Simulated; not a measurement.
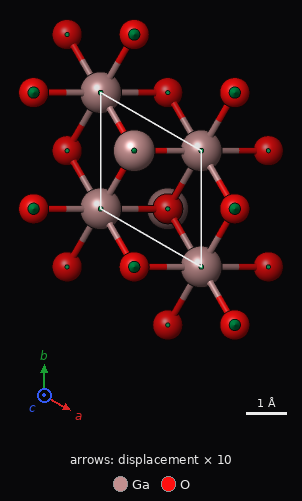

This is a relaxation of crystalline Ga$_{2}$O (a generated structure, set up in P-3m1). The starting structure is drawn; green arrows show the displacements (the part carried along by the change of the cell is left out), 10 times their true length.

The picture is a ball-and-stick view of the cell of the calculation, seen along the c axis.

Case: relaxed at 25 GPa.

Theory: DFT PBEsol, scalar-relativistic, plane waves, PAW.

Input
```yaml
crystal:
  lattice:
    - [2.9305135521, 0.0, 0.0]
    - [-1.4652567761, 2.5378991823, 0.0]
    - [0.0, 0.0, 10.9435922678]
  atoms:
    - { symbol: Ga, position: [0.0, 0.0, 0.3900372497] }
    - { symbol: Ga, position: [0.0, 0.0, 0.6099627503] }
    - { symbol: Ga, position: [0.6666666667, 0.3333333333, 0.1036424274] }
    - { symbol: Ga, position: [0.3333333333, 0.6666666667, 0.8963575726] }
    - { symbol: O, position: [0.6666666667, 0.3333333333, 0.3048861929] }
    - { symbol: O, position: [0.3333333333, 0.6666666667, 0.6951138071] }
basis:
  ecutwfc: 420
kpoints:
  mp_grid: { grid: [12, 12, 4] }
hamiltonian:
  xc: pbesol
scf:
  occupations: { method: fermi_dirac, width: 0.15 }
output:
  forces: true
  stress: true
  eigenvalues: true
  write_density: true
  write_potential: true
  elf: true
  volumetric_format: npy
relax:
  adjacent_minimum: "off"
  f_tol: 0.001
  max_steps: 60
  cell: { stress_tol: 0.02, p_target: 25.0 }
```

Run as
```bash
dft run input.yaml --threads 2 --pin off --max-ram 7168MiB --backend cpu --events-out ev --progress --plain --runs-dir out
```

What happened in the run?

The largest moves relative to the cell, 0.13 Å, are those of O5 and O6. O6 goes along +c. By element the largest moves are O 0.13 Å, Ga 0.01 Å. Cell: a = b 2.931 → 2.782 Å (−5.1 %), c 10.944 → 10.582 Å (−3.3 %). Volume −12.8 %. Some distances before and after: Ga3–O5 2.202 → 2.015 Å, Ga1–Ga2 2.407 → 2.308 Å, Ga1–O5 1.932 → 1.912 Å. Bond angles that change, for instance: O6–Ga2–O6 98.7° → 93.4°, Ga2–O6–Ga2 98.7° → 93.4°, Ga1–Ga2–O6 118.8° → 122.8°. The space group stays P-3m1 (No. 164). Over 8 accepted moves (10 points after the start) the energy rises by 168 meV per atom. With the target pressure of 25 GPa, the enthalpy E + pV changes by −104 meV per atom. Largest force component: 0.00017 eV/Å at the start, 0.00034 eV/Å at the end. Pressure: 7.99 GPa at the start and 25.00 GPa at the end. The SCF was repeated twice at an unchanged geometry on a basis and grid sized afresh for the cell, which shifted the energy by 2.4 meV per atom at most. Cost: 2.6 min on 2 threads of Intel(R) Xeon(R) Processor @ 2.50GHz (Skylake/Cascade Lake) (shared host), peak memory 0.52 GiB.

Limits of the set-up: without a dispersion correction the spacing of layers or molecules that only dispersion holds together is unreliable.
